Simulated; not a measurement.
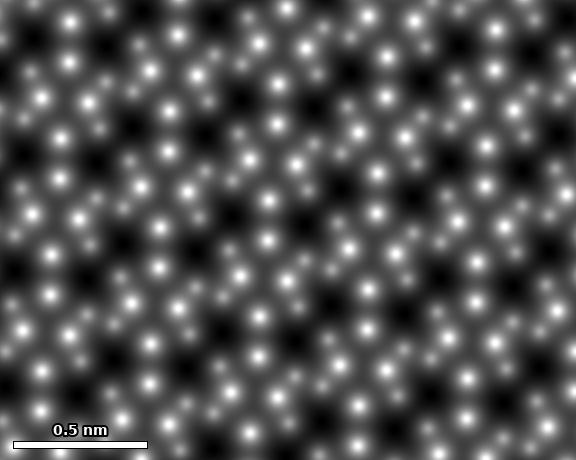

Projected-potential map of B (R-3m, No. 166) along [100]. Computed as the sum of neutral-atom potentials (tabulated electron scattering factors, B = 0.3 Å²) projected along the beam and smoothed by 0.25 Å; brighter is more positive. The display is stretched by a gamma of 0.7; percentages refer to the linear signal. Structure used: the end point of a relaxation at fixed volume with DFT PBE, spin-orbit coupling, plane waves, PAW.

### Describe what the image shows.

The columns repeat on an oblique net of 4.24 × 4.41 Å with an angle of 109° (plane group p2). The brightest columns hold 2 B per repeat; in falling brightness follow 1 B (about 50 %). Brightness is counted from the darkest point of the image. The closest visible columns (B and B) are 1.03 Å apart in projection. Along the beam the structure repeats every 4.90 Å (by the cell; the image doesn't show it).

Timing: the PBE fixed-volume relaxation with spin-orbit coupling behind this (12 atoms in its input) took 43 s of wall time on 8 threads (processor not recorded). The program was a development build.
